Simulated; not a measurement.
System: SnSe, space group Fm-3m (No. 225) (cell built by us, not taken from a database).

Input file:
```
crystal:
  lattice:
    - [0.0, 2.9404, 2.9404]
    - [2.9404, 0.0, 2.9404]
    - [2.9404, 2.9404, 0.0]
  atoms:
    - { symbol: Sn, position: [0.0, 0.0, 0.0] }
    - { symbol: Se, position: [0.5, 0.5, 0.5] }
basis:
  ecutwfc: 420
kpoints:
  mp_grid: { grid: [8, 8, 8] }
hamiltonian:
  xc: lda
scf:
  occupations: { method: fixed }
output:
  forces: true
  stress: true
  eigenvalues: true
elastic:
  mode: relaxed_ion
  stencil: two_point
```

Run as:
```bash
dft run input.yaml --threads 1 --pin off --max-ram 1228MiB --backend cpu --events-out ev --progress --plain --runs-dir out
```

How it was computed, with an electronic-structure code: elastic stress-strain coefficients at zero temperature from small strains of the given cell, Voigt order xx yy zz yz xz xy, Cartesian axes of the cell vectors; plane waves with PAW datasets, Γ-centred k mesh. Level: LDA, no spin polarisation.

```csv
setting,value
wave cutoff,420 eV
k mesh,8×8×8
occupations,fixed
ions,relaxed
strain amplitude,0.002
```

Predict the Young's modulus as a function of direction in the xy, xz and yz planes.

Over all directions E runs from 53 to 159 GPa, a ratio of 3.0, a strong anisotropy. E is 159 GPa along x, y and z alike, and 53 GPa along the body diagonal x + y + z. The Hill averages are K = 62 GPa and G = 34 GPa, Poisson's ratio 0.27; K/G = 1.80.

Stiffness matrix C (GPa), Voigt order:
```json
{"": "xx", "xx": "161.1", "yy": "12.4", "zz": "12.4", "yz": "0.0", "xz": "0.0", "xy": "0.0"}
{"": "yy", "xx": "12.4", "yy": "161.1", "zz": "12.4", "yz": "0.0", "xz": "0.0", "xy": "0.0"}
{"": "zz", "xx": "12.4", "yy": "12.4", "zz": "161.1", "yz": "0.0", "xz": "0.0", "xy": "0.0"}
{"": "yz", "xx": "0.0", "yy": "0.0", "zz": "0.0", "yz": "19.4", "xz": "0.0", "xy": "0.0"}
{"": "xz", "xx": "0.0", "yy": "0.0", "zz": "0.0", "yz": "0.0", "xz": "19.4", "xy": "0.0"}
{"": "xy", "xx": "0.0", "yy": "0.0", "zz": "0.0", "yz": "0.0", "xz": "0.0", "xy": "19.4"}
```

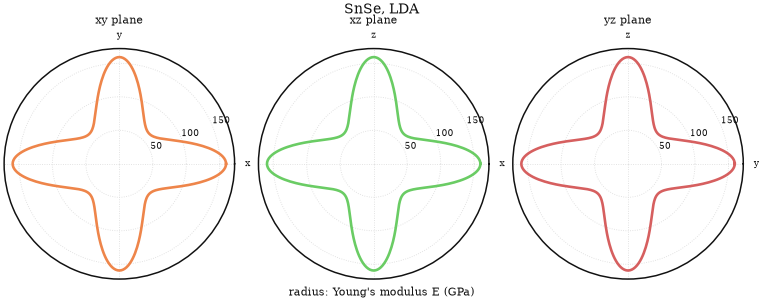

Time and hardware: the LDA elastic-constant run behind this (2 atoms in its input) took 29 s (wall time) on one thread of Arm Neoverse N1, with a peak memory of 0.38 GiB. The host was shared, and the program was a development build.
